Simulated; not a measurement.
Structure data:

```cif
data_structure
_symmetry_space_group_name_H-M 'P 1'
_symmetry_Int_Tables_number 1
_cell_length_a 8.3108
_cell_length_b 8.3108
_cell_length_c 4.7759
_cell_angle_alpha 90.000
_cell_angle_beta 90.000
_cell_angle_gamma 120.000
_cell_volume 285.68
loop_
_atom_site_label
_atom_site_type_symbol
_atom_site_fract_x
_atom_site_fract_y
_atom_site_fract_z
_atom_site_occupancy
Ac1 Ac 0.33333 0.66667 0.25000 1
Ac2 Ac 0.66667 0.33333 0.75000 1
Br1 Br 0.39205 0.30606 0.25000 1
Br2 Br 0.69394 0.08599 0.25000 1
Br3 Br 0.91401 0.60795 0.25000 1
Br4 Br 0.60795 0.69394 0.75000 1
Br5 Br 0.30606 0.91401 0.75000 1
Br6 Br 0.08599 0.39205 0.75000 1
```

**Before looking at a picture, describe the arrangement of atoms.**

The structure is one of AcBr$_{3}$. Its lattice is primitive hexagonal, its space group P6_3/m (No. 176). Counting shared atoms by their share gives 2 Ac, 6 Br, or 8 atoms. Ac is surrounded by nine Br at 3.23 to 3.27 Å. Br is linked to three Ac in a trigonal pyramidal arrangement at 3.23 to 3.27 Å. The bonds build a three-dimensional framework.

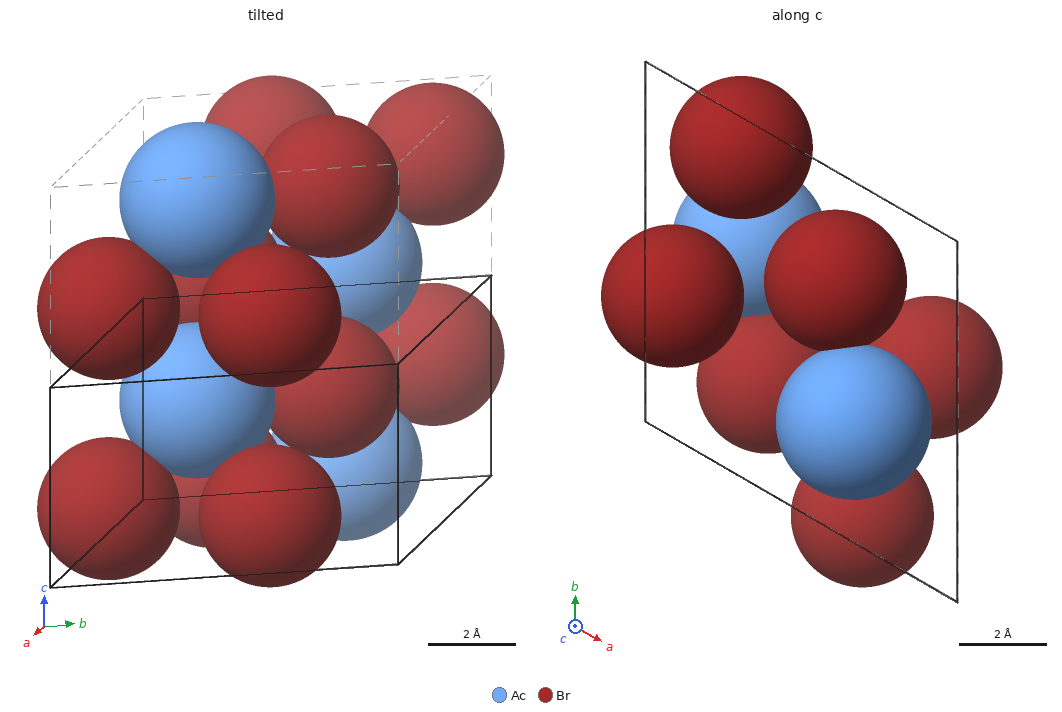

The crystal in a space-filling representation, seen slightly off an axis and along the c axis. The structure is repeated 1×1×2 times; solid lines mark one conventional unit cell.

It derives from a structure type known for this compound. It was relaxed with DFT PBE, scalar-relativistic, plane waves, PAW under a constraint or pressure on the cell, so some stress remains.

Timing: a run of the PBE fixed-volume relaxation behind this (8 atoms in its input) needed 18 s of wall time on 4 threads of Arm Neoverse V2, with a peak memory of 1.4 GiB. The command was `dft run input.yaml --threads 4 --pin off --max-ram 6144MiB --backend cpu --events-out ev --progress --plain --runs-dir out`. The host was shared, and the program was a development build.
